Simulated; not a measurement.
The input:

```
crystal:
  lattice:
    - [-0.0331801297, 2.1337703963, 2.1337703963]
    - [2.1337703963, -0.0331801297, 2.1337703963]
    - [2.1005902667, 2.1005902667, 0.0]
  atoms:
    - { symbol: Zn, position: [0.0, 0.0, 0.0] }
    - { symbol: O, position: [0.5, 0.5, 0.5] }
kpoints:
  mp_grid: { grid: [10, 10, 10] }
  band_path:
    path:
      - [0.0, 0.0, 0.0]
      - [0.5, 0.0, 0.5]
      - [0.625, 0.25, 0.625]
      - [0.375, 0.375, 0.75]
      - [0.5, 0.5, 0.5]
      - [0.5, 0.25, 0.75]
    npoints: 1
hamiltonian:
  xc: pbe
scf:
  occupations: { method: fermi_dirac, width: 0.02 }
  n_extra_bands: 4
output:
  forces: true
  stress: true
  eigenvalues: true
```

Predict the main features of the density of states.

There is a gap; over the k points computed it is 0.92 eV (indirect; the smallest direct gap is 2.22 eV). Within the window shown, the tallest peak of the filled states lies 4.5 eV under the valence-band top, at about 9.2 states per eV and cell.

The cell is at 8 GPa in this functional.

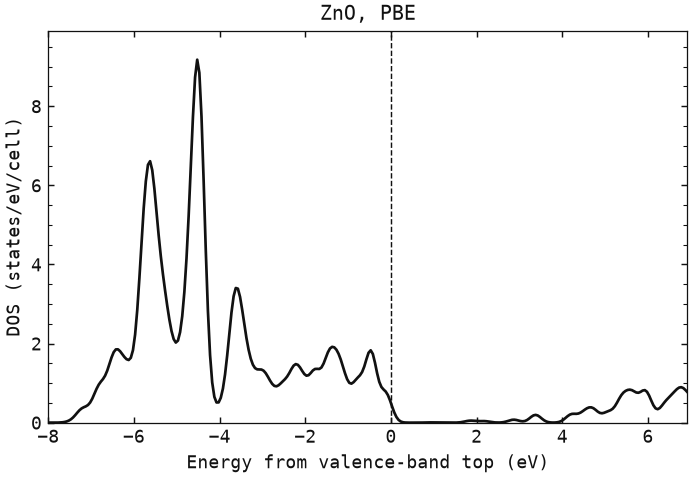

Density of states. Energies are counted from the top of the valence band. The curve is built from the levels of the k mesh with Gaussians 0.3 eV wide, which also blur the band edges.

The PBE single point behind this (2 atoms in its input) needed 0.83 s of wall time on 4 threads (processor not recorded). The program was a development build.
